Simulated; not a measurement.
Input of the run:

```
crystal:
  lattice:
    - [0.0, 3.033, 3.033]
    - [3.033, 0.0, 3.033]
    - [3.033, 3.033, 0.0]
  atoms:
    - { symbol: O, position: [0.0, 0.0, 0.0] }
    - { symbol: Rb, position: [0.25, 0.25, 0.25] }
    - { symbol: Rb, position: [0.75, 0.75, 0.75] }
basis:
  precision: f64
  xc_grid: 2
kpoints:
  mp_grid: { grid: [4, 4, 4], shift: [0, 0, 0] }
hamiltonian:
  xc: pbe
  dispersion: none
  pseudopotentials: { kind: paw, source: dft, level: accurate }
magnetization:
  spin_polarized: false
scf:
  lower_state_search: "off"
  max_iter: 200
  occupations: { method: fixed }
  convergence: { dr2_threshold: "1e-10 eV" }
output: {}
gw:
  n_empty_bands: 359
  ecut_chi: 200
  ecutfock_ratio: 2
  qp_bands: [v10, c2]
  plasmon_pole_fit_frequency: 14.06
```

What do the quasiparticle corrections do to the gap?

The gap on the mesh goes from 2.73 eV in PBE to 3.70 eV, an opening of 0.97 eV. The valence top moves by −0.69 eV and the conduction bottom by +0.28 eV.

These values hold for 359 empty bands and a screening cutoff of 200 eV on this mesh, not for the basis limit.

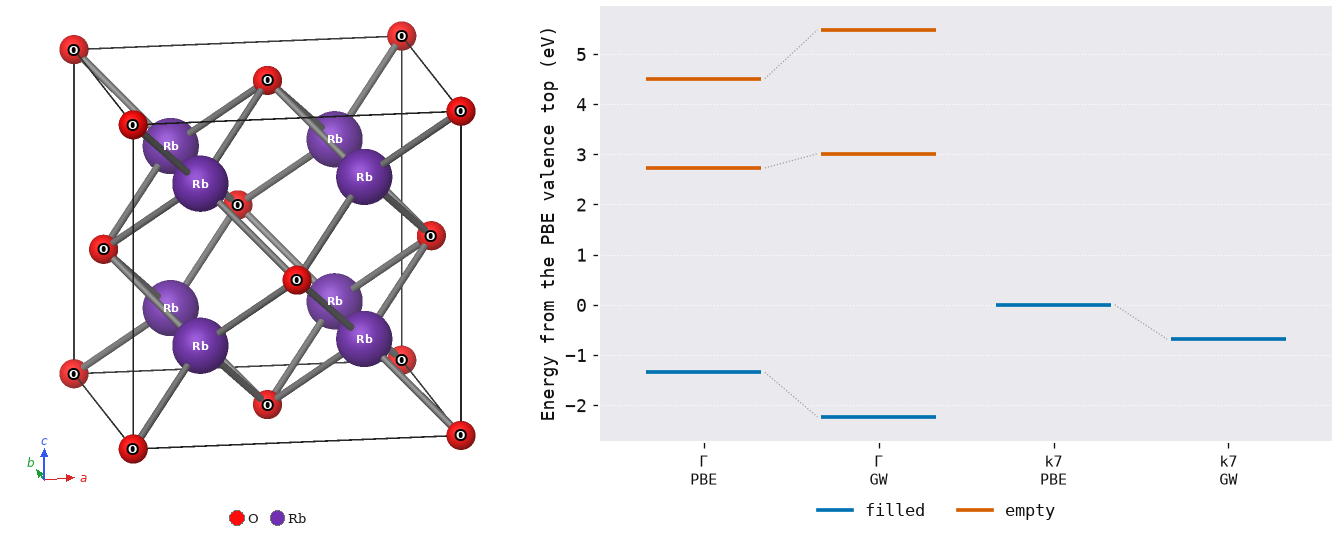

Kohn-Sham (PBE) and quasiparticle levels side by side at points of the k mesh; filled and empty levels have different colours. The structure is drawn too.
